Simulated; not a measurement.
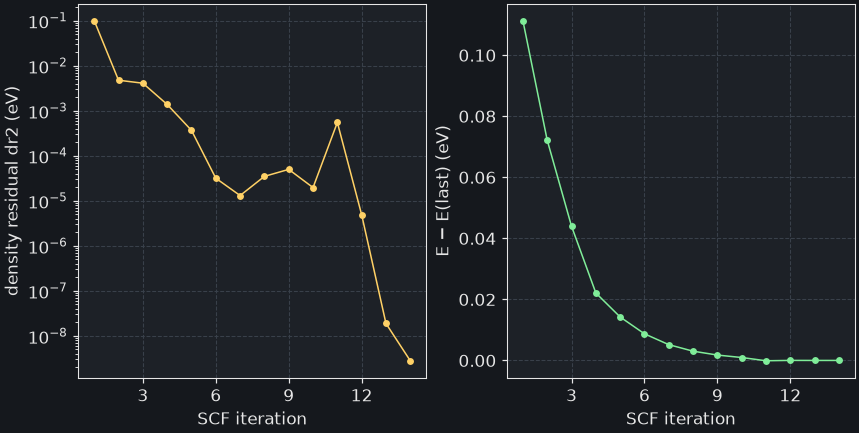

Figure. SCF iterations of a calculation: density residual dr2, Harris–Foulkes energy less its last value. Co (Im-3m, 1 atom in the cell); DFT, PBE, PAW with the program's default frozen-core files, fully relativistic files with spin-orbit coupling; cutoff 420 eV, 16×16×16 k-mesh, Fermi–Dirac smearing of 0.08 eV, spin-polarised. Setting under test: spin-orbit coupling on, PAW files.

Converged, in 14 iterations. The residual falls unevenly and jumps up by a factor of two or more twice on the way down, most sharply at step 11 (by a factor of about 30). The program keeps the magnetisation out of the quasi-Newton mixer until iteration 9 and then restarts the mixer with it. The residual starts near 0.1 and ends near 3 × 10⁻⁹ eV.

Time and hardware: the run behind this took 50 s on one thread (processor not recorded). The program was a development build.
